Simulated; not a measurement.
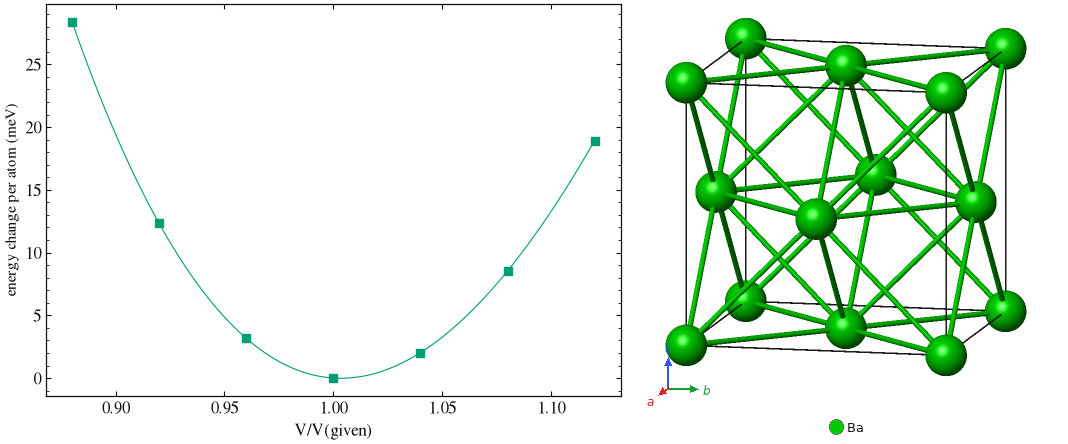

The plot gives the computed energy change per atom against V/V(given) for Ba, space group Fm-3m (No. 225). The conventional cell is drawn beside the plot.

Starting cell:
```
Ba
1.0
     0.00000    3.22657    3.22657
     3.22657    0.00000    3.22657
     3.22657    3.22657    0.00000
Ba
1
Direct
  0.00000 0.00000 0.00000
```

Computed with an electronic-structure code: plane-wave DFT, scalar-relativistic PAW made under PBE with cores redone for the functional, no dispersion; the given relaxed cell is scaled uniformly, energy at zero smearing counts from the unscaled cell, pressure at the given Fermi-Dirac smearing is positive in compression. Level: BLYP, no spin polarisation.

```csv
setting,value
wave cutoff,420 eV
smearing width,0.1 eV
k mesh,10×10×10
```

V(given) is 67.18 Å³/atom.

From this curve and the settings, what does the calculation give for the pressure at the same points?

The pressure falls from 1.23 GPa at V/V(given) 0.88 to −0.71 GPa at 1.12, and changes sign near 1.01.

```json
{"V/V(given)": "0.88", "pressure (GPa)": "1.23"}
{"V/V(given)": "0.92", "pressure (GPa)": "0.77"}
{"V/V(given)": "0.96", "pressure (GPa)": "0.37"}
{"V/V(given)": "1.00", "pressure (GPa)": "0.04"}
{"V/V(given)": "1.04", "pressure (GPa)": "-0.25"}
{"V/V(given)": "1.08", "pressure (GPa)": "-0.50"}
{"V/V(given)": "1.12", "pressure (GPa)": "-0.71"}
```

Timing: 7 timed runs behind this (BLYP equation of state) needed 0.92 to 1.9 s of wall time each (median 1.1 s), on 2 threads of Arm Neoverse V2. The hosts were shared, so the times are rough. The program was a development build.
